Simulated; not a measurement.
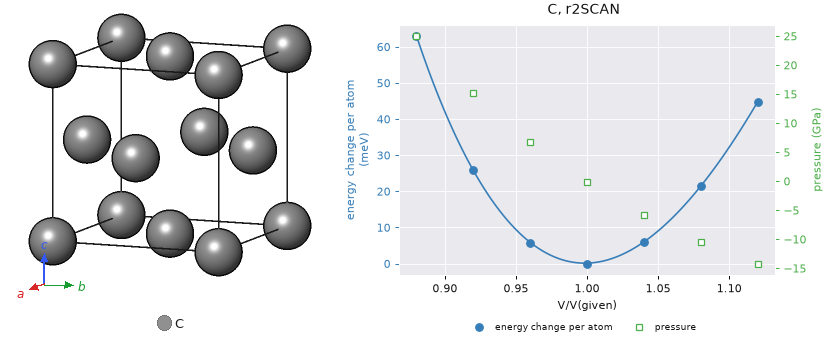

The picture above shows the energy change per atom and pressure against V/V(given) for C, space group Fm-3m (No. 225). The conventional cell is drawn beside the plot.

Cell as given: a = 2.189 Å, b = 2.189 Å, c = 2.189 Å, α = 60.00°, β = 60.00°, γ = 60.00°; 1 atom.

How it was computed, with an electronic-structure code: plane-wave DFT, scalar-relativistic PAW made under PBE with cores redone for the functional, no dispersion; the given relaxed cell is scaled uniformly, energy at zero smearing counts from the unscaled cell, pressure at the given Fermi-Dirac smearing is positive in compression. Level: r2SCAN, no spin polarisation.

```
       setting     value
   wave cutoff    500 eV
smearing width    0.1 eV
        k mesh  20×20×20
```

V(given) is 7.42 Å³/atom.

Question: What equilibrium volume and bulk modulus follow from the curve?

Answer: A third-order Birch–Murnaghan fit gives V0 = 7.41 Å³/atom, B0 = 157 GPa and B′ = 3.9.

Question: Read off the course of the pressure.

Answer: It falls from 25.01 GPa at V/V(given) 0.88 to −14.20 GPa at 1.12, and changes sign near 1.00.

Cost: 7 timed runs behind this (r2SCAN equation of state) took 2.3 to 5.3 s of wall time each (median 3.3 s), on one thread of Intel Xeon Platinum 8259CL (Skylake/Cascade Lake). The hosts were shared with other jobs. The program was a development build.
